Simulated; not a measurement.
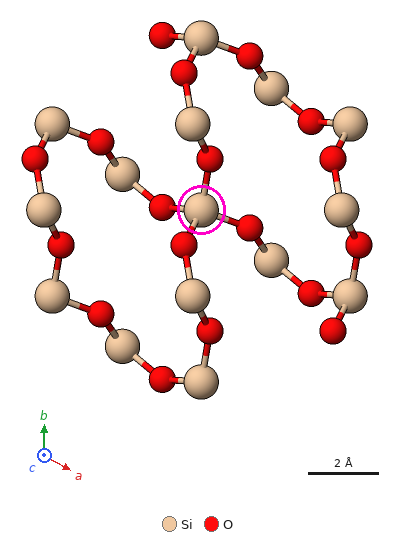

Perfect SiO2. A ball-and-stick model of the atoms within 5.4 Å of one point, in a slice 4.2 Å thick across the line of sight, seen along the c axis.

Method: DFT, PBEsol, PAW, plane waves. Set-up: plane-wave cutoff 420 eV; k-point mesh 1 × 1 × 1; mesh shifted by (0.25, 0.25, 0.25); no spin polarisation. Fermi-Dirac smearing of 0.01 eV. The axes drawn are those of the host's conventional cell.

A silicon atom is replaced by oxygen at the ringed place, in charge state 0. The supercell has 72 sites, and the atoms are relaxed at the host's cell.

Predict the relaxed surroundings of the defect.

Answer. In the host the Si atom has 4 O at 1.62 Å; the O atom ends with 2 O at 1.41 Å. Of the host's atoms, an oxygen atom moves furthest from its site, by 0.63 Å. The O atom itself moves about 0.37 Å from where it was put, the exact value depending on how a shift of the host is counted.

The relaxed defect, seen from the same direction:

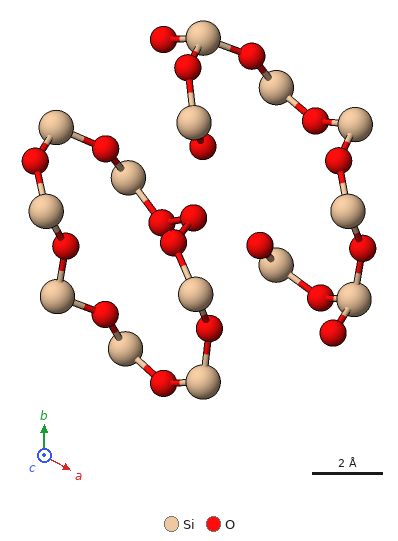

The PBEsol relaxation behind this (72 atoms in its input) took 11 s on one NVIDIA GB300 GPU, with 8 threads of Arm Neoverse V2. Command: `dft run in.yaml --threads 8 --pin off --max-ram 118750MiB --runs-dir r --events-out ev --progress --plain --backend cuda --devices 0,`. The machine was shared, and the program was a development build.
